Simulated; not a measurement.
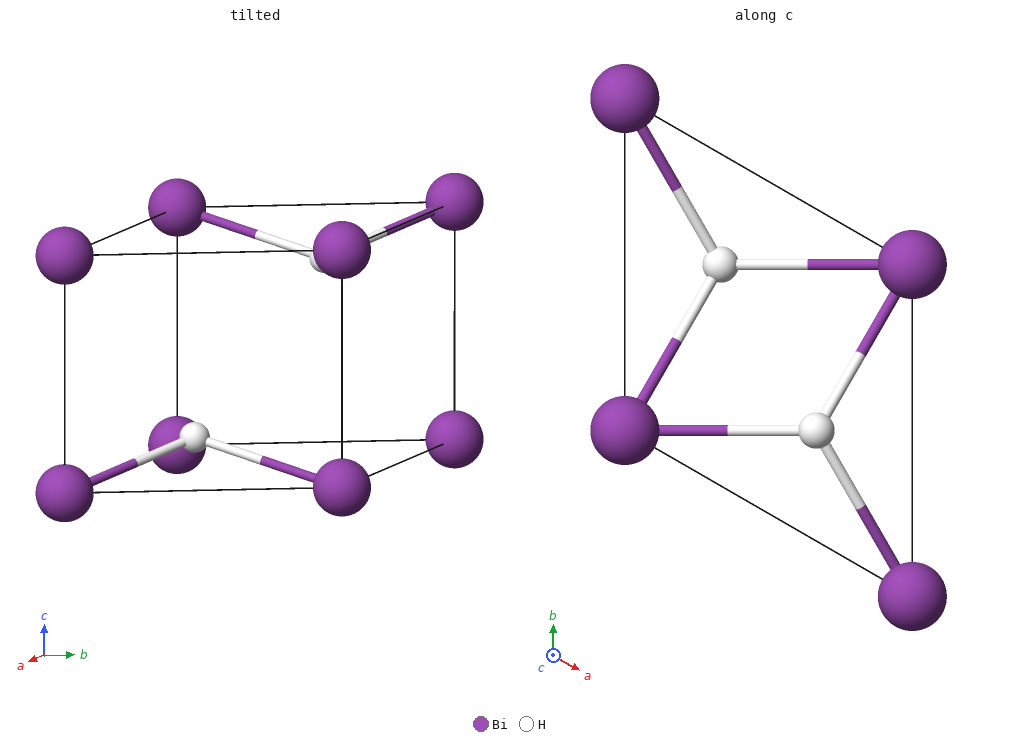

Ball-and-stick drawing of the structure, looking slightly off an axis and along the c axis. The conventional unit cell is outlined; an atom on or near a face, edge or corner is repeated at each equivalent position. Cell: a = 3.82 Å, b = 3.82 Å, c = 3.31 Å, α = 90.00°, β = 90.00°, γ = 120.00°.

Origin of the cell: a structure type filled with these elements by a generator (whether the compound takes this form wasn't checked). Earlier steps of the study may have refined or changed the cell and positions. An electronic-structure calculation with the program was run on it.

**Give a description of the structure.**

The solid is BiH₂. It belongs to space group P-3m1 (No. 164) and has a primitive hexagonal lattice. The cell comprises 1 formula unit: 1 Bi, 2 H. Bi is coordinated by six H at about 2.3 Å. The H atoms are each bonded to three Bi at about 2.3 Å. The contacts within bonding distance build BiH2 layers parallel to (001).

Calculation details: DFT PBE+D3(BJ), scalar-relativistic, plane waves, PAW; wavefunction cutoff 420 eV, the zone sampled with 15×15×14 points, Gaussian smearing of 0.1 eV, no spin polarisation.

**Metal or not?**

No gap: in this calculation bands cross the Fermi level.

**How charged are the atoms, by the Bader scheme?**

Bi +0.76 e; H -0.38 e.

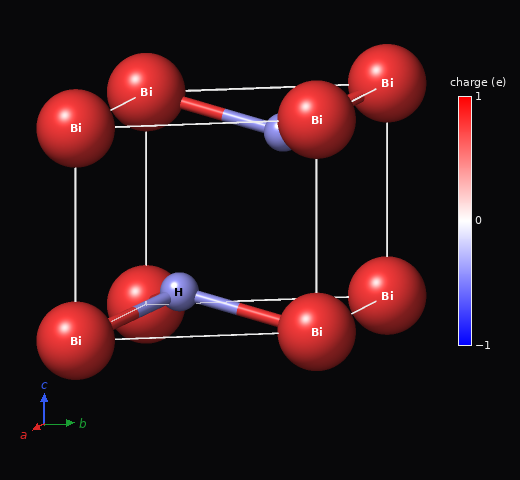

The atoms coloured by those charges. The run's cell of 3 atoms is drawn.

**Can this geometry be taken as optimised?**

Yes. All forces vanish to within 0.01 eV/Å. The pressure is 0.0 GPa, close to zero.

Timing: the PBE+D3(BJ) single point behind this (3 atoms in its input) took 41 s of wall time on one thread of Arm Neoverse V2, with a peak memory of 0.49 GiB. Command: `dft run input.yaml --threads 1 --pin off --max-ram 2048MiB --backend cpu --events-out ev --progress --plain --runs-dir out`. The host was shared with other jobs. The program was a development build.
